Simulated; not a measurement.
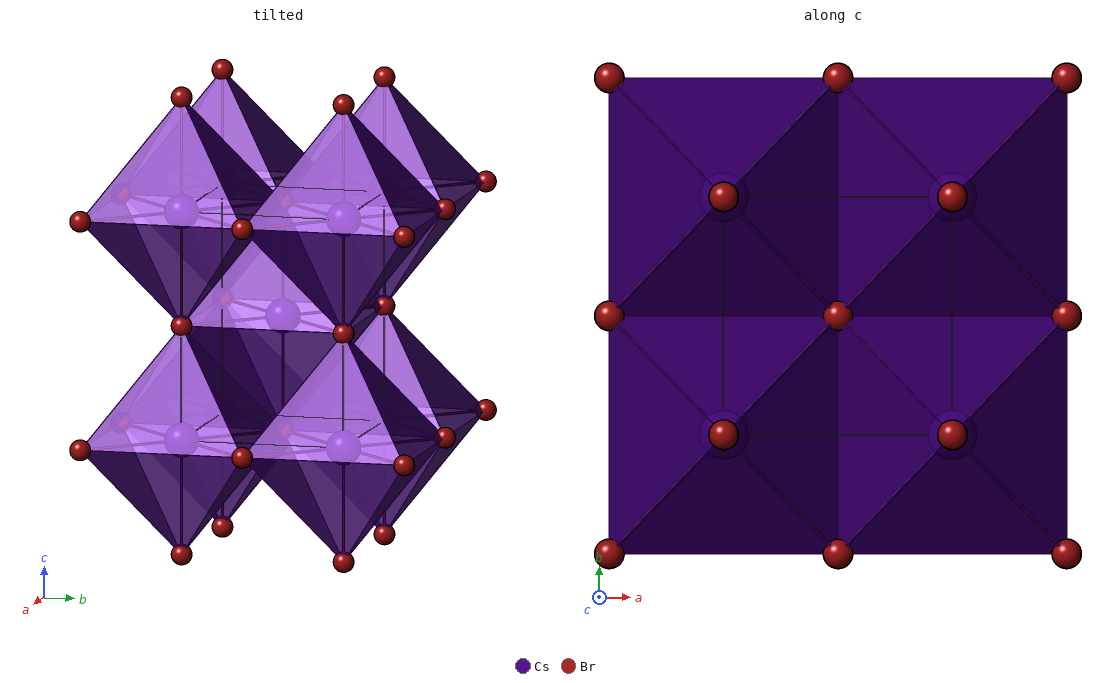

A polyhedral picture of a crystal structure, seen slightly off an axis and along the c axis. The parallelepiped is the conventional unit cell. Some neighbours outside the box are added.

CsBr, space group Immm (No. 71), a = 5.069 Å, b = 5.274 Å, c = 7.314 Å, α = 90.00°, β = 90.00°, γ = 90.00°. Provenance: a structure type filled with these elements by a generator (whether the compound takes this form wasn't checked). The cell was then strained or its atoms displaced on purpose. A calculation with the program used it as input.

This one geometry was computed with an electronic-structure code (DFT, plane waves, PAW) at three levels of theory: PBE, HSE06 and r2SCAN. It was relaxed with r2SCAN and then strained.

Q: How does the band gap change with the level of theory?

A: PBE: a gap of 4.33 eV, direct; r2SCAN: a gap of 4.89 eV, direct; HSE06: a gap of 5.44 eV, direct.

Q: Collect the results in a table.

A:
| level | cutoff (eV) | k-mesh of the run's cell | gap (eV) | pressure (GPa) |
| --- | --- | --- | --- | --- |
| PBE | 420 | 6×6×6 | 4.33 | 0.3 |
| HSE06 | 420 | 4×4×4 | 5.44 | 0.2 |
| r2SCAN | 500 | 6×6×6 | 4.89 | 0.0 |

Gaps are taken on the k-mesh, the band path or extra points of each run.

Wall-clock times with 2 atoms in the input: PBE single point, 1.2 s; r2SCAN single point, 3.2 s; HSE06 single point, 26 s. They ran on 4 threads (processor not recorded). The times give a sense of scale, and aren't a controlled comparison. The program was a development build.
